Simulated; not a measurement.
**C: a changed input and its effect**

System: C (3 atoms in the cell).
Method of run A: DFT PBE, scalar-relativistic, plane waves, PAW, spin-polarised.

The structure was made by a generator, so it may or may not be a known phase. Text and figures count atoms from 1; the logs count them from 0 in places.

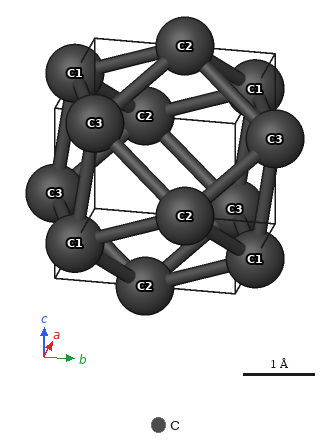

Fig. 1: The structure (ball-and-stick view of the cell of the calculation, seen at an oblique angle; atoms are numbered from 1 in the order of the input). An atom can appear more than once, as a periodic image.

Input file, run A:
```yaml
crystal:
  lattice:
    - [2.61035711, 0.0, 0.0]
    - [0.0, 2.61035711, 0.0]
    - [0.0, 0.0, 2.61035711]
  atoms:
    - { symbol: C, position: [0.5, 0.0, 0.0], spin: 1.0 }
    - { symbol: C, position: [0.0, 0.5, 0.0], spin: 1.0 }
    - { symbol: C, position: [0.0, 0.0, 0.5], spin: 1.0 }
basis:
  ecutwfc: 420
kpoints:
  mp_grid: { grid: [6, 6, 6] }
hamiltonian:
  xc: pbe
scf:
  occupations: { method: gaussian, width: 0.1 }
  lower_state_search: "off"
output:
  forces: true
  stress: true
  eigenvalues: true
  populations: true
magnetization:
  spin_polarized: true
```

Launched with:
```bash
dft run input.yaml --threads 1 --pin off --max-ram 2560MiB --backend cpu --events-out ev --progress --plain --runs-dir out
```

Hardware: 1 thread of Intel Xeon @ 2.50GHz (Skylake/Cascade Lake), 189 GiB of memory available, shared host.

Output, shortened to warnings, some set-up lines, iterations and results (run A):
```
WARN: the starting moments were not kept: the SCF closed with an absolute magnetisation of 2.1e-7 μB, where they sum to 3 μB in size (3 sites). That is at most 0.1 of that sum. Measured as dr2_m measures the in/out step, that magnetisation stands 1.1e-14 eV from none, at or under the dr2_threshold of 1.0e-7 eV: it is no larger than a step whose dr2_m would equal this threshold. The system may …
Basis set: ecut = 420 eV, 365 PW (Γ), exchange–correlation on 36×36×36 points (8 copies of the dense FFT grid, shifted against one another)
Symmetry: 48 space group operations
k-points: 20 of 216
Initial density: superposition of atomic densities (chi_scale 0.1, normalization cell)
[...]
SCF iter   1: F=—  HF=-740.937995 eV  |F-HF|=—  |Δ(HF+E_count)|=         —  Δρ=7.87e-2 (↑7.01e-2 ↓7.87e-2)  dr2=2.22e-1  dr2_m=8.33e-1  M=0.702 μB ∫|m|=0.702 μB  β_m=0.30  …
SCF iter   2: F=—  HF=-741.328485 eV  |F-HF|=—  |Δ(HF+E_count)|=   3.90e-1  Δρ=5.75e-2 (↑5.28e-2 ↓5.75e-2)  dr2=9.17e-2  dr2_m=4.62e-1  M=0.611 μB ∫|m|=0.611 μB  β_m=0.30  …
SCF iter   3: F=—  HF=-741.569166 eV  |F-HF|=—  |Δ(HF+E_count)|=   2.41e-1  Δρ=3.99e-2 (↑3.99e-2 ↓3.95e-2)  dr2=3.88e-3  dr2_m=2.54e-1  M=0.539 μB ∫|m|=0.539 μB  β_m=0.30  …
SCF iter   4: F=—  HF=-741.686648 eV  |F-HF|=—  |Δ(HF+E_count)|=   1.17e-1  Δρ=2.98e-2 (↑2.98e-2 ↓2.90e-2)  dr2=5.51e-4  dr2_m=1.41e-1  M=0.484 μB ∫|m|=0.484 μB  β_m=0.30  …
SCF iter   5: F=—  HF=-741.748475 eV  |F-HF|=—  |Δ(HF+E_count)|=   6.18e-2  Δρ=2.17e-2 (↑2.17e-2 ↓2.17e-2)  dr2=1.05e-5  dr2_m=7.68e-2  M=0.451 μB ∫|m|=0.451 μB  β_m=0.30  …
[... 7 lines ...]
SCF iter  13: F=-741.857163 eV  HF=-741.857163 eV  |F-HF|=2.03e-8  |Δ(HF+E_count)|=   3.65e-7  Δρ=1.23e-5 (↑1.21e-5 ↓1.23e-5)  dr2=2.30e-10  dr2_m=2.42e-8  M=0.001 μB …
SCF iter  14: F=-741.857163 eV  HF=-741.857163 eV  |F-HF|=8.78e-10  |Δ(HF+E_count)|=   4.95e-8  Δρ=2.67e-6 (↑2.67e-6 ↓2.38e-6)  dr2=6.24e-11  dr2_m=1.03e-9  M=0.000 μB …
SCF iter  15: F=-741.857163 eV  HF=-741.857163 eV  |F-HF|=2.57e-11  |Δ(HF+E_count)|=   2.20e-9  Δρ=4.53e-7 (↑4.53e-7 ↓4.09e-7)  dr2=9.98e-13  dr2_m=3.00e-11  M=0.000 μB …
SCF iter  16: F=-741.857163 eV  HF=-741.857163 eV  |F-HF|=2.27e-13  |Δ(HF+E_count)|=  7.14e-11  Δρ=6.88e-9 (↑6.10e-9 ↓6.88e-9)  dr2=6.73e-15  dr2_m=5.06e-15  M=0.000 μB …
SCF 1 converged in 16 iterations: F = -741.857163 eV  dr2 = 6.73e-15
SCF converged after 16 iterations
Magnetization: 0.0000 μB (6.0000 up, 6.0000 down)
Absolute magnetization: 0.0000 μB (∫|ρ↑−ρ↓|, with the PAW one-centre terms)
Spin contamination: 0.0000 ħ² per cell (⟨S²⟩ above its minimum at these occupations)
Per-site moments (μB) at R_I (Å): [(5.526732039076507e-8, 0.7613930006923013), (5.526732036708983e-8, 0.7613930006923013), (5.526732039178635e-8, 0.7613930006923013)]
Free energy (F): -741.857163 eV
Harris-Foulkes:  -741.857163 eV  (|F-HF|=2.27e-13)
Internal energy: -741.848592 eV  (E = F + TS)
E sigma→0 (E₀):  -741.852877 eV
Entropy (-TS):   -0.008571 eV (-2.857 meV/atom)
Fermi energy:    14.455178 eV
--- Per-component energies (eV) ---
  E_band       = 59.907733
  E_kinetic    = 258.661534
  E_local      = -142.132514  (includes V_loc(G=0)·N_el)
  E_nonlocal   = 81.172696
  E_hartree    = 27.748033
  E_xc         = -143.023254
  E_vxc        = -177.438118  (∫ρ·V_xc dr)
  E_paw        = -294.395553  (= ΣΔE_a)
  E_vpaw       = -15.851942  (= ΣTr[D̂ρ^β])
  E_aug_tail   = 0.000011  (compensation charges beyond the density's cutoff)
  E_ewald      = -529.879545
  E_smearing   = -0.008571  (= −TS)
  E_closure    = -0.000000  (closes the sum)
  Σ components = -741.857163   (vs F -741.857163, Δ=0.00e0)
--- Forces (eV/Å), atoms counted from 1 ---
  atom   1  C      0.00000000    -0.00000000    -0.00000000
  atom   2  C      0.00000000     0.00000000     0.00000000
  atom   3  C      0.00000000    -0.00000000     0.00000000
  max |Σ_I F_I| component: 4.14e-30 eV/Å
--- Stress (GPa, compression-positive) ---
        8.652743      -0.000000       0.000000
       -0.000000       8.652743      -0.000000
        0.000000      -0.000000       8.652743
  P = ⅓ Tr σ = 8.6527 GPa (86.527 kbar)
--- Löwdin populations: 3 sites ---
  site symbol       q [e]    m [muB]
     0      C      3.9760     0.0000
     1      C      3.9760     0.0000
     2      C      3.9760     0.0000
  spilling = 0.006007 (of n_electrons = 12.000000)
```

The input of run B differs as follows (lines with − go, lines with + come):
```diff
-    - { symbol: C, position: [0.5, 0.0, 0.0], spin: 1.0 }
-    - { symbol: C, position: [0.0, 0.5, 0.0], spin: 1.0 }
-    - { symbol: C, position: [0.0, 0.0, 0.5], spin: 1.0 }
+    - { symbol: C, position: [0.5, 0.0, 0.0] }
+    - { symbol: C, position: [0.0, 0.5, 0.0] }
+    - { symbol: C, position: [0.0, 0.0, 0.5] }
-  populations: true
-magnetization:
-  spin_polarized: true
```

What does this change do to the results?

The energy is the same within 0.01 meV per atom. The SCF takes 6 iterations against 16. The two runs start from different initial densities, which also moves the count.

Output, shortened to warnings, some set-up lines, iterations and results (run B):
```
Basis set: ecut = 420 eV, 365 PW (Γ), exchange–correlation on 36×36×36 points (8 copies of the dense FFT grid, shifted against one another)
Symmetry: 48 space group operations
k-points: 20 of 216
Initial density: superposition of atomic densities (neutral atoms: chi_scale 0, normalization atom), corrected by the library's trained network
[...]
SCF iter   1: F=—  HF=-741.884611 eV  |F-HF|=—  |Δ(HF+E_count)|=         —  Δρ=2.01e-2  dr2=7.33e-2  ethr=1.77e-3  ⟨swp⟩=5.3  Hψ=1186  notcnv=0
SCF iter   2: F=—  HF=-741.867233 eV  |F-HF|=—  |Δ(HF+E_count)|=   1.74e-2  Δρ=1.19e-2  dr2=2.97e-2  ethr=6.11e-4  ⟨swp⟩=1.2  Hψ=365  notcnv=0
SCF iter   3: F=—  HF=-741.856929 eV  |F-HF|=—  |Δ(HF+E_count)|=   1.03e-2  Δρ=1.76e-3  dr2=3.56e-4  ethr=2.47e-4  ⟨swp⟩=2.0  Hψ=370  notcnv=0
SCF iter   4: F=—  HF=-741.857086 eV  |F-HF|=—  |Δ(HF+E_count)|=   1.56e-4  Δρ=3.19e-4  dr2=1.60e-5  ethr=2.96e-6  ⟨swp⟩=2.2  Hψ=320  notcnv=0
SCF iter   5: F=—  HF=-741.857163 eV  |F-HF|=—  |Δ(HF+E_count)|=   7.74e-5  Δρ=3.40e-5  dr2=1.56e-7  ethr=1.33e-7  ⟨swp⟩=2.4  Hψ=311  notcnv=0
SCF iter   6: F=-741.857163 eV  HF=-741.857163 eV  |F-HF|=1.40e-10  |Δ(HF+E_count)|=   3.95e-8  Δρ=2.31e-6  dr2=5.05e-10  ethr=8.33e-10  ⟨swp⟩=5.6  Hψ=944  notcnv=0
SCF 1 converged in 6 iterations: F = -741.857163 eV  dr2 = 5.05e-10
SCF converged after 6 iterations
Free energy (F): -741.857163 eV
Harris-Foulkes:  -741.857163 eV  (|F-HF|=1.40e-10)
Internal energy: -741.848592 eV  (E = F + TS)
E sigma→0 (E₀):  -741.852877 eV
Entropy (-TS):   -0.008571 eV (-2.857 meV/atom)
Fermi energy:    14.455165 eV
--- Per-component energies (eV) ---
  E_band       = 59.907591
  E_kinetic    = 258.661604
  E_local      = -142.132667  (includes V_loc(G=0)·N_el)
  E_nonlocal   = 81.172755
  E_hartree    = 27.748080
  E_xc         = -143.023265
  E_vxc        = -177.438130  (∫ρ·V_xc dr)
  E_paw        = -294.395566  (= ΣΔE_a)
  E_vpaw       = -15.851964  (= ΣTr[D̂ρ^β])
  E_aug_tail   = 0.000011  (compensation charges beyond the density's cutoff)
  E_ewald      = -529.879545
  E_smearing   = -0.008571  (= −TS)
  E_closure    = 0.000000  (closes the sum)
  Σ components = -741.857163   (vs F -741.857163, Δ=0.00e0)
--- Forces (eV/Å), atoms counted from 1 ---
  atom   1  C     -0.00000000    -0.00000000     0.00000000
  atom   2  C      0.00000000     0.00000000    -0.00000000
  atom   3  C      0.00000000     0.00000000     0.00000000
  max |Σ_I F_I| component: 1.84e-30 eV/Å
--- Stress (GPa, compression-positive) ---
        8.652543       0.000000       0.000000
        0.000000       8.652543       0.000000
        0.000000      -0.000000       8.652543
  P = ⅓ Tr σ = 8.6525 GPa (86.525 kbar)
```

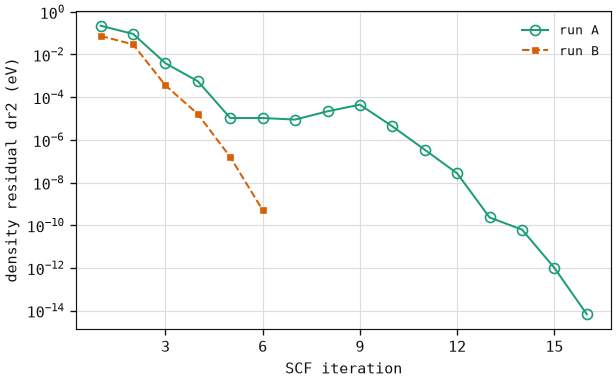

Fig. 2: Convergence of the two runs: density residual dr2 against the SCF iteration. Run A takes 16 iterations in all, and run B takes 6.

The two runs side by side:

| quantity | run A | run B |
| --- | --- | --- |
| outcome | converged | converged |
| free energy per atom (eV) | −247.2857 | −247.2857 |
| energy per atom, smearing taken to zero (eV) | −247.2843 | −247.2843 |
| gap on the mesh (eV) | 0.00 | 0.00 |
| net moment of the cell (μB) | 0.00 | – |
| absolute moment of the cell (μB) | 0.00 | – |
| pressure (GPa) | 8.65 | 8.65 |
| largest force (eV/Å) | 0.000 | 0.000 |
| SCF iterations | 16 | 6 |
| irreducible k-points | 20 | 20 |
| plane waves at Γ | 365 | 365 |
| wall time (shared host) | 2.8 s | 0.87 s |

For both runs: The cell is under a pressure of 8.7 GPa at this level, so it is not at its volume of zero pressure. For run A: Warnings: starting moments were lost or changed.
